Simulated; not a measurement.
**Two runs on SrTe**

System: SrTe (2 atoms in the cell).
Method of run A: DFT, r2SCAN, plane waves, PAW, no spin polarisation.

The structure was built on a prototype by a generator. The geometry comes from this level: PBE. Text and figures count atoms from 1; the logs count them from 0 in places.

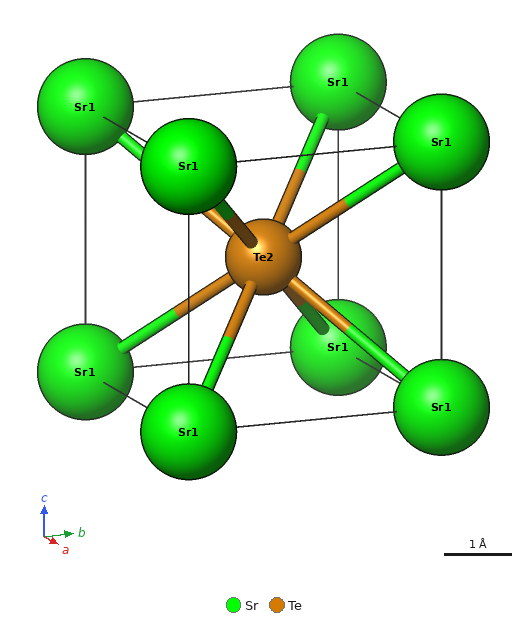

Fig. 1: The starting structure (ball-and-stick view of the cell of the calculation, seen slightly off an axis; atoms are numbered from 1 in the order of the input). An atom can appear more than once, as a periodic image.

## Input file, run A
```yaml
crystal:
  lattice:
    - [4.0867458221, 0.0, 0.0]
    - [0.0, 4.0867458221, 0.0]
    - [0.0, 0.0, 4.0867458221]
  atoms:
    - { symbol: Sr, position: [0.0, 0.0, 0.0] }
    - { symbol: Te, position: [0.5, 0.5, 0.5] }
kpoints:
  mp_grid: { grid: [6, 6, 6] }
hamiltonian:
  xc: r2scan
scf:
  occupations: { method: fermi_dirac, width: 0.02 }
relax:
  f_tol: 0.005
  cell: {}
```

Launched with:
```bash
dft run input.yaml --threads 2 --pin off --max-ram 2211MiB --backend cpu --events-out ev --progress --plain --runs-dir out
```

Hardware: 2 threads of Arm Neoverse V1, 24 GiB of memory available, shared host.

## Output, shortened to warnings, some set-up lines, iterations and results (run A)
```
Basis set: ecut = 500 eV, 1743 PW (Γ), exchange–correlation on 120×120×120 points (64 copies of the dense FFT grid, shifted against one another)
Symmetry: 48 space group operations
k-points: 20 of 216
Initial density: superposition of atomic densities (neutral atoms: chi_scale 0, normalization atom), corrected by the library's trained network
[...]
SCF iter   1: F=—  HF=-10553.433545 eV  |F-HF|=—  |Δ(HF+E_count)|=         —  Δρ=3.66e-3  dr2=2.17e-2  dr2_τ=3.81e-3  ethr=1.77e-3  ⟨swp⟩=9.1  Hψ=2221  notcnv=0
SCF iter   2: F=—  HF=-10553.481870 eV  |F-HF|=—  |Δ(HF+E_count)|=   4.83e-2  Δρ=2.31e-3  dr2=7.65e-3  dr2_τ=2.09e-4  ethr=8.34e-5  ⟨swp⟩=3.1  Hψ=781  notcnv=0
SCF iter   3: F=—  HF=-10553.480299 eV  |F-HF|=—  |Δ(HF+E_count)|=   1.57e-3  Δρ=5.27e-4  dr2=1.77e-4  dr2_τ=1.43e-5  ethr=2.94e-5  ⟨swp⟩=3.1  Hψ=641  notcnv=0
SCF iter   4: F=—  HF=-10553.480465 eV  |F-HF|=—  |Δ(HF+E_count)|=   1.66e-4  Δρ=1.85e-4  dr2=2.31e-5  dr2_τ=7.35e-7  ethr=6.81e-7  ⟨swp⟩=2.0  Hψ=576  notcnv=0
SCF iter   5: F=—  HF=-10553.480485 eV  |F-HF|=—  |Δ(HF+E_count)|=   1.94e-5  Δρ=2.07e-5  dr2=6.22e-7  dr2_τ=1.75e-8  ethr=8.88e-8  ⟨swp⟩=2.5  Hψ=513  notcnv=0
[... 11 lines ...]
SCF iter   3: F=—  HF=-10553.480768 eV  |F-HF|=—  |Δ(HF+E_count)|=   3.54e-8  Δρ=2.63e-6  dr2=3.74e-9  dr2_τ=1.84e-9  ethr=1.32e-10  ⟨swp⟩=2.0  Hψ=480  notcnv=0
SCF iter   4: F=—  HF=-10553.480768 eV  |F-HF|=—  |Δ(HF+E_count)|=   2.96e-9  Δρ=4.55e-7  dr2=8.83e-11  dr2_τ=2.47e-11  ethr=1.44e-11  ⟨swp⟩=2.0  Hψ=510  notcnv=0
SCF iter   5: F=-10553.480768 eV  HF=-10553.480768 eV  |F-HF|=1.82e-12  |Δ(HF+E_count)|=  6.91e-11  Δρ=6.65e-8  dr2=2.84e-12  dr2_τ=1.18e-13  ethr=1.00e-12  ⟨swp⟩=7.8  …
SCF 3 converged in 5 iterations: F = -10553.480768 eV  dr2 = 2.84e-12
relax step   3: F+E_penalty+E_count = -10553.48076772 eV  Δ(F+E_penalty+E_count) = +3.765e-5 eV  max|allowed force component| = 9.532e-31 eV/Å  Δτ_max = 0.0000 Å  P = -0.010 …
basis re-selected at this cell: Δ(F+E_penalty+E_count) = +3.765e-5 eV, ΔP = -0.001 GPa vs the last step (what re-selecting the basis moved, of the pressure what is left beyond the Pulay correction that the steps carried, after the strain that the cell walked since its last selection, with what the …
SCF converged after 5 iterations
Free energy (F): -10553.480768 eV
Harris-Foulkes:  -10553.480768 eV  (|F-HF|=1.82e-12)
Internal energy: -10553.480768 eV  (E = F + TS)
E sigma→0 (E₀):  -10553.480768 eV
Fermi energy:    9.075426 eV
--- Per-component energies (eV) ---
  E_band       = -362.929820
  E_kinetic    = 426.065141
  E_local      = -1933.280927  (includes V_loc(G=0)·N_el)
  E_nonlocal   = -109.003472
  E_hartree    = 980.803114
  E_xc         = -279.641721
  E_vxc        = -290.150823  (∫ρ·V_xc dr)
  E_paw        = -7402.703416  (= ΣΔE_a)
  E_vpaw       = -434.228935  (= ΣTr[D̂ρ^β])
  E_aug_tail   = -0.000037  (compensation charges beyond the density's cutoff)
  E_vtau       = 16.063008  (kinetic-family band-sum trace: ∫τ·v_τ [+ j·A + Jᵃ·Aᵃ] dr)
  E_ewald      = -2235.858269
  E_core_change = 0.138819  (= ΣΔE_core)
  E_smearing   = -0.000000  (= −TS)
  E_closure    = 0.000000  (closes the sum)
  Σ components = -10553.480768   (vs F -10553.480768, Δ=0.00e0)
--- Forces (eV/Å), atoms counted from 1 ---
  atom   1  Sr     0.00000000     0.00000000     0.00000000
  atom   2  Te     0.00000000     0.00000000    -0.00000000
  max |Σ_I F_I| component: 2.37e-30 eV/Å
--- Stress (GPa, compression-positive) ---
       -0.010151      -0.000000       0.000000
       -0.000000      -0.010151       0.000000
        0.000000       0.000000      -0.010151
  P = ⅓ Tr σ = -0.0102 GPa (-0.102 kbar)
--- Relaxed structure (2 steps of the walk, 2 accepted, 1 SCFs on fresh bases) ---
  F+E_penalty+E_count = -10553.48076772 eV   max|allowed force component| = 9.532e-31 eV/Å   (the final SCF, on the basis selected at the relaxed cell)
  cell:  # Å, volume = 67.8658 Å³
    - [4.078969122046511, -1.1234591342258874e-34, 0.0]
    - [-1.1234591342258874e-34, 4.078969122046511, 0.0]
    - [6.419766481290786e-35, 0.0, 4.078969122046511]
  atoms:
    - { symbol: Sr, position: [-3.927187278552076e-36, 6.7498531350113805e-37, 7.3634761472851425e-37] }
    - { symbol: Te, position: [0.5, 0.5, 0.5] }
```

Run B used a changed input.

## The two runs side by side

| quantity | run A | run B |
| --- | --- | --- |
| outcome | converged | converged |
| free energy per atom (eV) | −5276.7404 | −5198.3899 |
| pressure (GPa) | −0.01 | 0.02 |
| volume per atom (Å³) | 33.93 | 32.38 |
| largest force (eV/Å) | 0.000 | 0.000 |
| SCF iterations | 15 | 20 |
| irreducible k-points | 20 | 20 |
| wall time (shared host) | 5.1 s | 2.9 s |

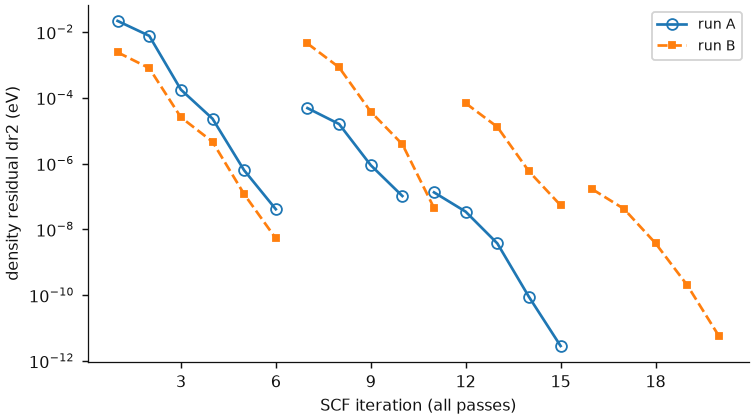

Fig. 2: Convergence of the two runs: density residual dr2 against the SCF iteration. A break in a curve parts two SCF passes. Run A takes 15 iterations in all, and run B takes 20.

What was changed in the input?

The change (lines with − go, lines with + come):
```diff
-  xc: r2scan
+  xc: pbesol
```

The total energies belong to different methods, so their difference says nothing on which is more stable or more accurate. The volume per atom goes from 33.93 to 32.38 Å³. The functional changes from r2SCAN to PBEsol. The SCF takes 20 iterations over all geometry steps against 15. The default cutoff goes from 500 to 420 eV with the change. On the same kind of shared host run B took about 0.57 times as long.

## Output, shortened to warnings, some set-up lines, iterations and results (run B)
```
Basis set: ecut = 420 eV, 1357 PW (Γ), exchange–correlation on 60×60×60 points (8 copies of the dense FFT grid, shifted against one another)
Symmetry: 48 space group operations
k-points: 20 of 216
Initial density: superposition of atomic densities (neutral atoms: chi_scale 0, normalization atom), corrected by the library's trained network
[...]
SCF iter   1: F=—  HF=-10396.757224 eV  |F-HF|=—  |Δ(HF+E_count)|=         —  Δρ=2.14e-3  dr2=2.41e-3  ethr=1.77e-3  ⟨swp⟩=9.3  Hψ=2209  notcnv=0
SCF iter   2: F=—  HF=-10396.758631 eV  |F-HF|=—  |Δ(HF+E_count)|=   1.41e-3  Δρ=1.16e-3  dr2=7.97e-4  ethr=9.29e-6  ⟨swp⟩=3.5  Hψ=939  notcnv=0
SCF iter   3: F=—  HF=-10396.759032 eV  |F-HF|=—  |Δ(HF+E_count)|=   4.00e-4  Δρ=2.09e-4  dr2=2.55e-5  ethr=3.06e-6  ⟨swp⟩=2.0  Hψ=451  notcnv=0
SCF iter   4: F=—  HF=-10396.759049 eV  |F-HF|=—  |Δ(HF+E_count)|=   1.73e-5  Δρ=6.68e-5  dr2=4.59e-6  ethr=9.79e-8  ⟨swp⟩=2.0  Hψ=597  notcnv=0
SCF iter   5: F=—  HF=-10396.759049 eV  |F-HF|=—  |Δ(HF+E_count)|=   3.63e-7  Δρ=1.65e-5  dr2=1.17e-7  ethr=1.76e-8  ⟨swp⟩=2.0  Hψ=599  notcnv=0
[... 18 lines ...]
SCF iter   3: F=—  HF=-10396.779838 eV  |F-HF|=—  |Δ(HF+E_count)|=   4.44e-8  Δρ=3.88e-6  dr2=3.77e-9  ethr=1.62e-10  ⟨swp⟩=2.0  Hψ=557  notcnv=0
SCF iter   4: F=—  HF=-10396.779838 eV  |F-HF|=—  |Δ(HF+E_count)|=   2.91e-9  Δρ=5.29e-7  dr2=2.01e-10  ethr=1.45e-11  ⟨swp⟩=2.0  Hψ=385  notcnv=0
SCF iter   5: F=-10396.779838 eV  HF=-10396.779838 eV  |F-HF|=5.46e-12  |Δ(HF+E_count)|=  1.35e-10  Δρ=1.11e-7  dr2=5.76e-12  ethr=1.00e-12  ⟨swp⟩=5.9  Hψ=1832  notcnv=0
SCF 4 converged in 5 iterations: F = -10396.779838 eV  dr2 = 5.76e-12
relax step   4: F+E_penalty+E_count = -10396.77983780 eV  Δ(F+E_penalty+E_count) = +2.939e-4 eV  max|allowed force component| = 3.398e-30 eV/Å  Δτ_max = 0.0000 Å  P = +0.017 …
basis re-selected at this cell: Δ(F+E_penalty+E_count) = +2.939e-4 eV, ΔP = -0.001 GPa vs the last step (what re-selecting the basis moved, of the pressure what is left beyond the Pulay correction that the steps carried, after the strain that the cell walked since its last selection, with what the …
SCF converged after 5 iterations
Free energy (F): -10396.779838 eV
Harris-Foulkes:  -10396.779838 eV  (|F-HF|=5.46e-12)
Internal energy: -10396.779833 eV  (E = F + TS)
E sigma→0 (E₀):  -10396.779835 eV
Entropy (-TS):   -0.000005 eV (-0.002 meV/atom)
Fermi energy:    9.428405 eV
--- Per-component energies (eV) ---
  E_band       = -332.391620
  E_kinetic    = 427.093381
  E_local      = -1881.195432  (includes V_loc(G=0)·N_el)
  E_nonlocal   = -104.352470
  E_hartree    = 958.087116
  E_xc         = -296.120904
  E_vxc        = -267.180739  (∫ρ·V_xc dr)
  E_paw        = -7229.777280  (= ΣΔE_a)
  E_vpaw       = -422.930375  (= ΣTr[D̂ρ^β])
  E_aug_tail   = -0.000195  (compensation charges beyond the density's cutoff)
  E_ewald      = -2271.023212
  E_core_change = 0.509163  (= ΣΔE_core)
  E_smearing   = -0.000005  (= −TS)
  E_closure    = 0.000000  (closes the sum)
  Σ components = -10396.779838   (vs F -10396.779838, Δ=0.00e0)
--- Forces (eV/Å), atoms counted from 1 ---
  atom   1  Sr     0.00000000     0.00000000    -0.00000000
  atom   2  Te     0.00000000     0.00000000    -0.00000000
  max |Σ_I F_I| component: 6.88e-30 eV/Å
--- Stress (GPa, compression-positive) ---
        0.017340      -0.000000       0.000000
       -0.000000       0.017340       0.000000
        0.000000       0.000000       0.017340
  P = ⅓ Tr σ = 0.0173 GPa (0.173 kbar)
--- Relaxed structure (3 steps of the walk, 3 accepted, 1 SCFs on fresh bases) ---
  F+E_penalty+E_count = -10396.77983780 eV   max|allowed force component| = 3.398e-30 eV/Å   (the final SCF, on the basis selected at the relaxed cell)
  cell:  # Å, volume = 64.7619 Å³
    - [4.015809609128851, -1.287965650308964e-33, -2.5679065925163143e-34]
    - [-1.287965650308964e-33, 4.015809609128851, 0.0]
    - [0.0, 0.0, 4.015809609128851]
  atoms:
[...]
```
